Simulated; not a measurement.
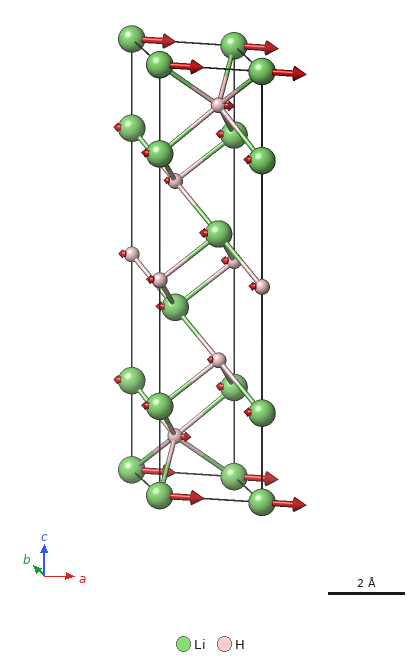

One vibrational mode of a crystal of LiH (a generated structure) at the zone centre. Displacements are drawn as red arrows; their common scale and sign are arbitrary. A ball-and-stick model of the cell of the calculation, seen slightly off an axis.

Level of theory: DFT PBE, scalar-relativistic, plane waves, PAW. Set-up: plane-wave cutoff 420 eV; k-point mesh 12 × 12 × 2; occupations fixed; no spin polarisation.

Frequencies are those without the non-analytic (LO–TO) term.

> What mode is this, and where does it lie in the spectrum?

This is the E_u mode (doubly degenerate; one member of the set is drawn) at 3.13 THz, the lowest optical level, infrared-active by symmetry. All motion is along a; atoms of one kind move against one another, with no net shift of any sublattice; the kinetic energy is shared as Li 97 %, H 3 %. Its infrared intensity is 0.048 (D/Å)²/amu for the set.

Run time: the PBE phonon run behind this needed 10 min on one thread of Arm Neoverse V1, with a peak memory of 0.82 GiB. Launch command: `dft run input.yaml --threads 1 --pin off --max-ram 2048MiB --backend cpu --events-out ev --progress --plain --runs-dir out`. The host was shared, and the program was a development build.
